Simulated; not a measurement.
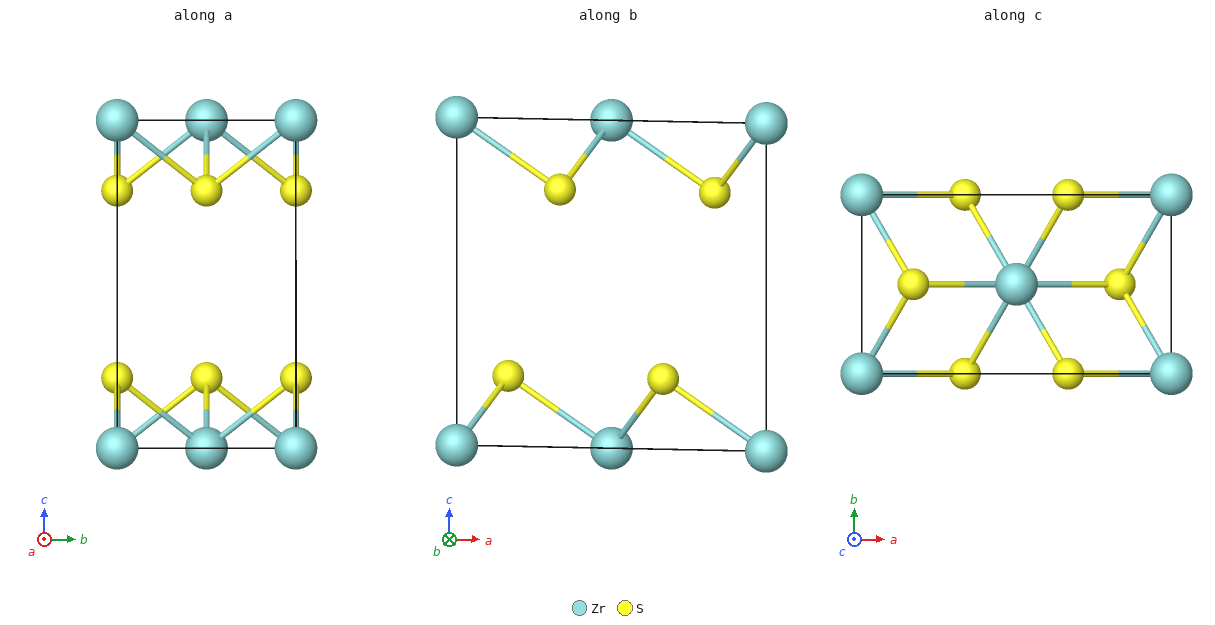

We look at a ball-and-stick model of the crystal along the a axis, along the b axis and along the c axis. The frame is the conventional unit cell; atoms at its boundary are shown with their periodic copies.

Cell: a = 6.383 Å, b = 3.685 Å, c = 6.758 Å, α = 90.00°, β = 91.15°, γ = 90.00°.

The composition is ZrS2.

> State the lattice type.

Base-centred monoclinic.

> What is the Hermann-Mauguin symbol of the space group?

C2/m (No. 12), with Zr on 2a and S on 4i.

> How many neighbours does S have, and of what kind?

Three Zr in a trigonal pyramidal arrangement at about 2.6 Å.

> Does the bonding give isolated units, chains, sheets or a framework?

The contacts within bonding distance build ZrS2 layers parallel to (001).

Origin of the cell: a structure type known for this compound. The cell was then strained or its atoms displaced on purpose. It went into a calculation with the program.

A run of the PBE single point behind this (3 atoms in its input) took 4.3 s of wall time on 2 threads of Arm Neoverse V2, with a peak memory of 0.47 GiB. The host was shared with other jobs. The program was a development build.
